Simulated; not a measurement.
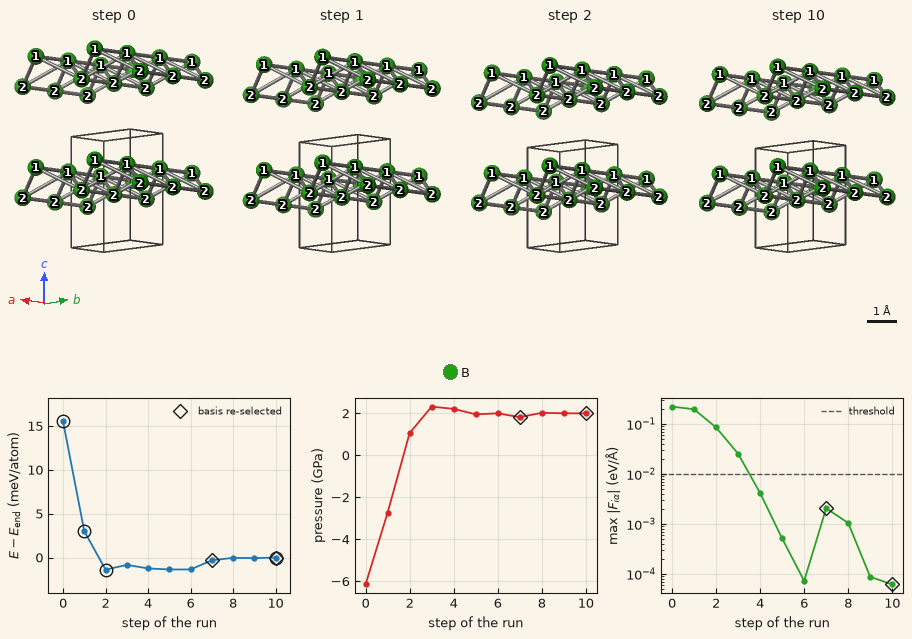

Frames of a relaxation of a crystal of B (a generated structure, set up in Pmmn), marked on the history of the run. A ball-and-stick model of the cell of the calculation, repeated 3 × 2 × 2 with one cell outlined, seen from a free direction.

The run lets cell and atoms move.

Computed with Kohn-Sham DFT of a periodic cell, LDA, built-in PAW.

Input file:
```yaml
crystal:
  lattice:
    - [1.62456, 0.0, 0.0]
    - [0.0, 2.86615, 0.0]
    - [0.0, 0.0, 3.9144]
  atoms:
    - { symbol: B, position: [0.0, 0.5, 0.60926] }
    - { symbol: B, position: [0.5, 0.0, 0.39074] }
hamiltonian:
  xc: lda
  pseudopotentials: { kind: paw }
kpoints:
  mp_grid: { grid: [16, 9, 7] }
scf:
  occupations: { method: fermi_dirac, width: 0.05 }
output:
  forces: true
  stress: true
  eigenvalues: true
relax:
  f_tol: 0.01
  max_steps: 40
  cell: { stress_tol: 0.05, p_target: 2.0 }
```

Run as
```bash
dft run input.yaml --threads 2 --pin off --max-ram 5632MiB --backend cpu --events-out ev --progress --plain --runs-dir out
```

Question: Describe the path.

Answer: The energy falls by 15.5 meV per atom in 8 accepted moves (10 points after the start). With the target pressure of 2 GPa, the enthalpy E + pV changes by −30.0 meV per atom. Largest force component: 0.22 eV/Å at the start, under 0.0001 eV/Å at the end. The pressure goes from −6.15 to 2.00 GPa. At 2 points the geometry stayed and the basis and grid were re-selected for the new cell (energy shift of 1.0 meV per atom at most each time). The largest moves relative to the cell, 0.025 Å, are those of B1 and B2. B1 goes along +c. The drawn cell changes as follows: a 1.625 → 1.614 Å (−0.7 %), b 2.866 → 2.812 Å (−1.9 %), c 3.914 → 3.506 Å (−10.4 %); the volume changes by −12.7 %. Near-neighbour distances that change, for instance: B1–B2 1.856 → 1.815 Å, B1–B1 1.625 → 1.614 Å. The space group stays Pmmn (No. 59). Energy changes below include the shifts from bases selected anew. From step 0 to 1: B atoms move most (0.02 Å), volume −6.1 %, energy −12.5 meV per atom. From step 1 to 2: volume −6.1 %, energy −4.4 meV per atom. From step 2 to 10: volume −1.0 %, energy +1.4 meV per atom.

```json
{"step": "0", "E − E(0), meV/atom": "0.00", "largest force component, eV/Å": "0.2234", "pressure, GPa": "-6.15", "volume, Å³/atom": "9.113", "note": ""}
{"step": "1", "E − E(0), meV/atom": "-12.52", "largest force component, eV/Å": "0.1981", "pressure, GPa": "-2.73", "volume, Å³/atom": "8.553", "note": ""}
{"step": "2", "E − E(0), meV/atom": "-16.90", "largest force component, eV/Å": "0.0858", "pressure, GPa": "1.06", "volume, Å³/atom": "8.034", "note": ""}
{"step": "3", "E − E(0), meV/atom": "-16.36", "largest force component, eV/Å": "0.0256", "pressure, GPa": "2.32", "volume, Å³/atom": "7.941", "note": ""}
{"step": "4", "E − E(0), meV/atom": "-16.76", "largest force component, eV/Å": "0.0042", "pressure, GPa": "2.21", "volume, Å³/atom": "7.972", "note": ""}
{"step": "5", "E − E(0), meV/atom": "-16.89", "largest force component, eV/Å": "0.0005", "pressure, GPa": "1.96", "volume, Å³/atom": "7.983", "note": ""}
{"step": "6", "E − E(0), meV/atom": "-16.88", "largest force component, eV/Å": "0.0001", "pressure, GPa": "2.00", "volume, Å³/atom": "7.983", "note": ""}
{"step": "7", "E − E(0), meV/atom": "-15.84", "largest force component, eV/Å": "0.0021", "pressure, GPa": "1.82", "volume, Å³/atom": "7.983", "note": "same geometry, new basis"}
{"step": "8", "E − E(0), meV/atom": "-15.56", "largest force component, eV/Å": "0.0011", "pressure, GPa": "2.03", "volume, Å³/atom": "7.954", "note": ""}
{"step": "9", "E − E(0), meV/atom": "-15.59", "largest force component, eV/Å": "0.0001", "pressure, GPa": "2.00", "volume, Å³/atom": "7.957", "note": ""}
{"step": "10", "E − E(0), meV/atom": "-15.53", "largest force component, eV/Å": "0.0001", "pressure, GPa": "2.00", "volume, Å³/atom": "7.957", "note": "same geometry, new basis"}
```

The LDA cell relaxation behind this (2 atoms in its input) took 8.3 s of wall time on 2 threads of Arm Neoverse V2, with a peak memory of 0.29 GiB. The host was shared, and the program was a development build.
